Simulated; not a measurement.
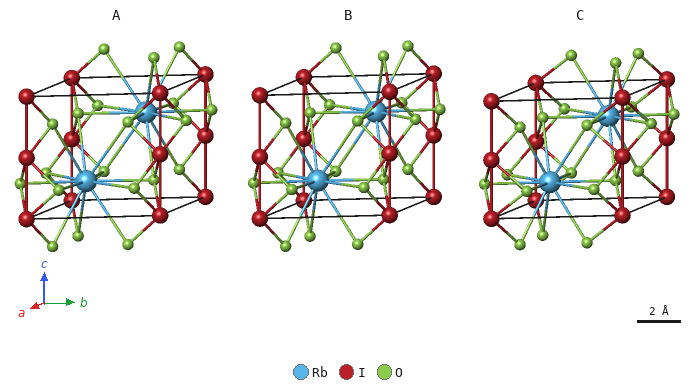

3 geometries from one relaxation of crystalline RbIO3 (built on the KVCl3-194 type type), in shuffled order. A ball-and-stick model of the cell of the calculation, seen slightly off an axis.

Method: DFT, PBEsol, plane waves, PAW. Settings: plane-wave cutoff 420 eV; k-point mesh 6 × 6 × 6; occupations fermi dirac; smearing width 0.03 eV; no spin polarisation; cell and atoms relaxed; force threshold 0.01 eV/Å; at most 120 steps.

Question: Put them in the order of the run, from the start to the converged end.

Answer: C, B, A. They are steps 0, 1, 8, at +1.129 eV per cell of the calculation, +74.9 meV per cell of the calculation relative to the last. After 6 accepted moves (8 points after the start) the energy has fallen by 1.129 eV per cell of the calculation. The largest force component goes from 2 to 0.00058 eV/Å. Pressure: −3.72 GPa at the start and 0.03 GPa at the end. The SCF was repeated twice at an unchanged geometry on a basis and grid sized afresh for the cell, which shifted the energy by 44.1 meV per cell of the calculation at most. The largest moves relative to the cell, 0.19 Å, are those of O atoms. Rb and I stay in place. The volume changes by +8.1 %, with a = b 6.208 → 6.324 Å (+1.9 %), c 5.531 → 5.762 Å (+4.2 %). Near-neighbour distances that change, for instance: O–Rb 3.318 → 3.543 Å, I–I 2.765 → 2.881 Å, I–O 2.231 → 2.145 Å, O–Rb 3.104 → 3.171 Å. Bond angles that change, for instance: I–O–I 76.6° → 84.4°, Rb–O–Rb 178.5° → 171.5°, Rb–O–I 161.8° → 167.8°. The space group stays P6_3/mmc (No. 194).

The PBEsol relaxation behind this (10 atoms in its input) took 19 s on 4 threads of Intel Xeon 6975P-C (Granite Rapids), with a peak memory of 0.77 GiB. Launch command: `dft run input.yaml --threads 4 --pin off --max-ram 4608MiB --backend cpu --events-out ev --progress --plain --runs-dir out`. The host was shared, so the time is rough. The program was a development build.
